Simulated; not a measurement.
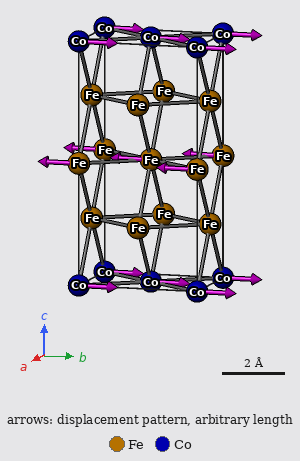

The lowest optical mode of a crystal of Fe₃Co (a generated structure), space group Cmmm (No. 65), at the zone centre. Displacements are drawn as purple arrows; their common scale and sign are arbitrary. The picture is a ball-and-stick view of the conventional cell (2 times the calculation's cell), seen slightly off an axis. Lengths and directions refer to the drawn axes.

Level of theory: DFT PBE, scalar-relativistic, plane waves, PAW.

The input:
```yaml
crystal:
  lattice:
    - [1.4186242032, -2.0152741736, 0.0]
    - [1.4186242032, 2.0152741736, 0.0]
    - [0.0, 0.0, 8.0548955228]
  atoms:
    - { symbol: Fe, position: [0.5, 0.5, 0.7517937259], spin: 2.78 }
    - { symbol: Fe, position: [0.0, 0.0, 0.5], spin: 2.64 }
    - { symbol: Fe, position: [0.5, 0.5, 0.2482062741], spin: 2.78 }
    - { symbol: Co, position: [0.0, 0.0, 0.0], spin: 2.07 }
basis:
  ecutwfc: 420
kpoints:
  mp_grid: { grid: [20, 20, 6] }
hamiltonian:
  xc: pbe
scf:
  occupations: { method: gaussian, width: 0.2 }
output:
  eigenvalues: true
  populations: true
magnetization:
  spin_polarized: true
phonons:
  method: dfpt
  eigenvectors: true
```

Command:
```bash
dft run input.yaml --threads 4 --pin off --max-ram 8192MiB --backend cpu --events-out ev --progress --plain --runs-dir out
```

The frequencies depend somewhat on the k-mesh and the smearing.

> Is the structure stable against all modes at this point?

Yes: this softest mode has a real frequency, and so have all others here. That speaks for this wave vector alone: the rest of the zone isn't judged here. This is the B₂u mode at 13.6 meV, the lowest optical level, infrared-active by symmetry. The Fe (4l) atoms stay at rest; the Fe (2d) sublattice moves against the Co sublattice, along b; the kinetic energy is shared as Fe 51 %, Co 49 %. In this calculation the crystal has no gap, so free carriers would screen its infrared response.

The PBE phonon run behind this took 4.5 min of wall time on 4 threads of Intel Xeon 6975P-C (Granite Rapids), with a peak memory of 4.6 GiB. The host was shared, so the time is rough. The program was a development build.
